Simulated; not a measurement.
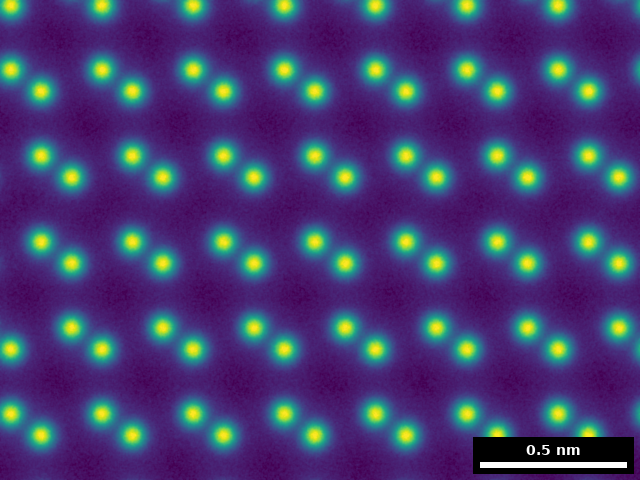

HAADF-like image of Co (Fd-3m, No. 227) along [110]. The image is simulated as a sum over atoms of Z^1.7, blurred by a 0.62 Å probe (no channelling). The probe carries 25 % of its weight in a tail 2.5 times as wide. The display is stretched by a gamma of 0.65; percentages refer to the linear signal. Shot noise was added.

One planar defect was built into the perfect crystal by geometry alone, without relaxation. Host structure: the end point of a relaxation with DFT, revPBE, plane waves (420 eV) with PAW, scalar-relativistic; the starting structure was generated, so it need not be a known form of this composition.

**Where does the periodic pattern break, and how?**

A planar fault (a stacking fault) runs horizontally about 7 Å below the top edge. The part above it is shifted along the boundary by 1/3 of the 3.14 Å repeat of the rows (1.0 Å to the right, the same as 2.1 Å to the left); both parts keep the same orientation.

Time and hardware: the revPBE relaxation behind this (2 atoms in its input) took 30 s on 2 threads of Intel Xeon 6975P-C (Granite Rapids). Command: `dft run input.yaml --threads 2 --pin off --max-ram 5120MiB --backend cpu --events-out ev --progress --plain --runs-dir out`. The host was shared, and the program was a development build.
